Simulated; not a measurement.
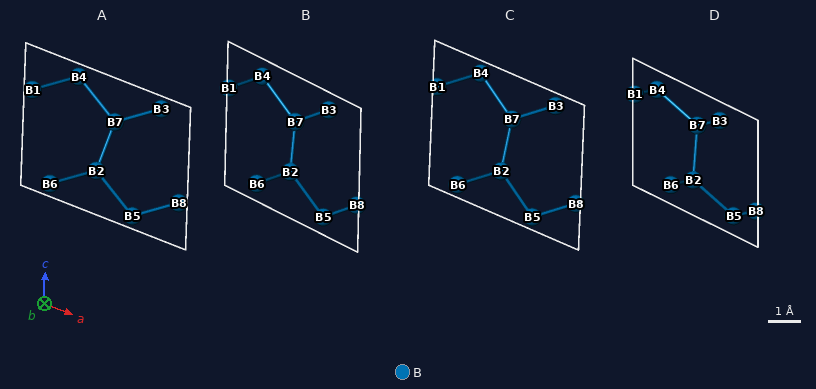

4 geometries from one relaxation of a crystal of B (a generated structure, set up in C2/m) (coarse preliminary run), in shuffled order. A ball-and-stick model of the conventional cell (2 times the calculation's cell), seen along the b axis. Lengths and directions refer to the drawn axes.

These are results of an electronic-structure code, DFT PBE, scalar-relativistic, plane waves, PAW, not measurements. (plane-wave cutoff 420 eV; k-point mesh 6 × 6 × 6; occupations gaussian; smearing width 0.1 eV; no spin polarisation; cell and atoms relaxed; force threshold 0.04 eV/Å; at most 70 steps)

Q: Put them in the order of the run, from the start to the converged end.

A: D, B, C, A. They are steps 0, 3, 6, 18, at +935 meV per atom, +336 meV per atom, +104 meV per atom relative to the last. The largest moves relative to the cell, 0.71 Å, are those of B3, B4, B5 and B6. B6 goes roughly along [−3 1 −1]. Cell: a 4.387 → 5.554 Å (+26.6 %), b 7.080 → 5.842 Å (−17.5 %), c 3.980 → 4.468 Å (+12.3 %), β 116.4° → 109.4°. Volume +23.5 %. Among the contacts that change: B1–B8 2.270 → 2.971 Å, B3–B6 2.399 → 1.839 Å, B3–B5 2.171 → 1.758 Å, B1–B7 2.514 → 2.198 Å. Among the angles between lasting bonds that change: B1–B8–B3 137.3° → 171.8°, B2–B6–B5 153.7° → 121.7°, B1–B6–B8 83.4° → 115.3°. The space group stays C2/m (No. 12). The energy falls by 935 meV per atom in 16 accepted moves (18 points after the start). The largest force component goes from 3.3 to 0.012 eV/Å. The pressure goes from 40.12 to 0.01 GPa. At 2 points the geometry stayed and the basis and grid were re-selected for the new cell (energy shift of 35.2 meV per atom at most each time).

Run time: the PBE cell relaxation behind this (8 atoms in its input) took 1.7 min of wall time on one thread of Arm Neoverse V1, with a peak memory of 0.35 GiB. Command: `dft run input.yaml --threads 1 --pin off --max-ram 2560MiB --backend cpu --events-out ev --progress --plain --runs-dir out`. The host was shared with other jobs. The program was a development build.
